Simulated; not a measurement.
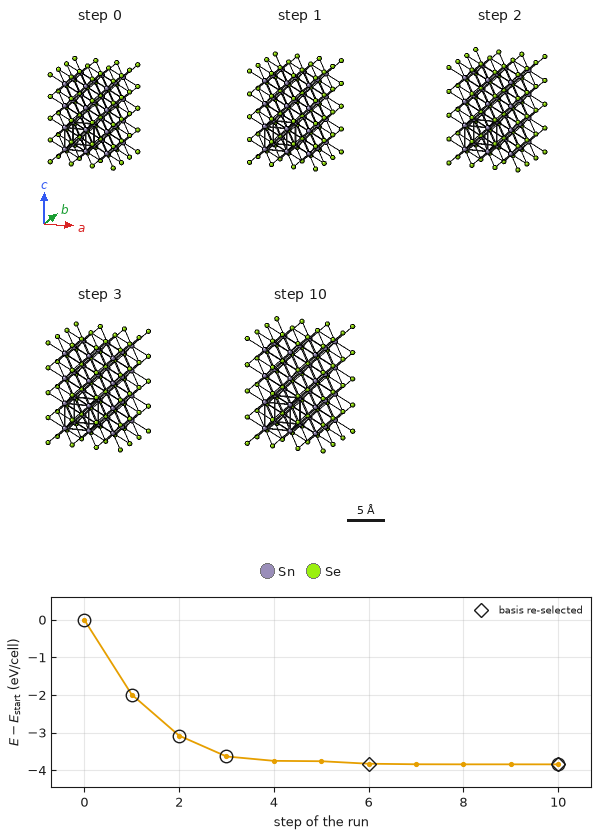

Frames of a relaxation of crystalline SnSe (a generated structure, set up in Pm-3m), marked on the history of the run. Style: ball-and-stick. Shown: the cell of the calculation, repeated 2 × 2 × 3 with one cell outlined, slightly off an axis.

Case: cell and atoms relaxed from a first guess.

All numbers below come from an electronic-structure code, DFT, PBE, PAW with the program's default frozen-core files, scalar-relativistic. (plane-wave cutoff 420 eV; k-point mesh 12 × 12 × 12; occupations fermi dirac; smearing width 0.03 eV; no spin polarisation; cell and atoms relaxed; force threshold 0.005 eV/Å; at most 80 steps)

Q: What happens along the run?

A: The atoms keep their places relative to the cell (all moves are under 0.005 Å). The volume changes by +74.8 %, with a = b = c 3.055 → 3.680 Å (+20.5 %). Near-neighbour distances that change, for instance: Se–Se 3.055 → 3.680 Å, Se–Sn 2.645 → 3.187 Å. The space group stays Pm-3m (No. 221). The energy falls by 3.842 eV per cell of the calculation in 8 accepted moves (10 points after the start). All forces vanish by symmetry, so only the cell relaxes. The pressure goes from 99.39 to −0.01 GPa. The SCF was repeated twice at an unchanged geometry on a basis and grid sized afresh for the cell, which shifted the energy by 66.9 meV per cell of the calculation at most. Energy changes below include the shifts from bases selected anew. From step 0 to 1: volume +15.3 %, energy −1.986 eV per cell of the calculation. From step 1 to 2: volume +14.4 %, energy −1.092 eV per cell of the calculation. From step 2 to 3: volume +14.3 %, energy −0.554 eV per cell of the calculation. From step 3 to 10: volume +15.9 %, energy −0.210 eV per cell of the calculation.

```tsv
step	E − E(0), meV/atom	pressure, GPa	volume, Å³/atom	note
0	0.00	99.39	14.252	
1	-993.08	51.76	16.439	
2	-1538.93	25.28	18.802	
3	-1816.09	9.26	21.492	
4	-1874.36	-2.27	24.428	
5	-1879.30	0.00	23.789	
6	-1912.73	2.51	23.789	same geometry, new basis
7	-1919.73	0.85	24.483	
8	-1920.73	0.15	24.828	
9	-1920.75	-0.01	24.911	
10	-1920.95	-0.01	24.911	same geometry, new basis
```

Time and hardware: the run behind this (2 atoms in its input) took 35 s of wall time on one thread of Arm Neoverse V2, with a peak memory of 0.37 GiB. The command was `dft run input.yaml --threads 1 --pin off --max-ram 2048MiB --backend cpu --events-out ev --progress --plain --runs-dir out`. The host was shared with other jobs. The program was a development build.
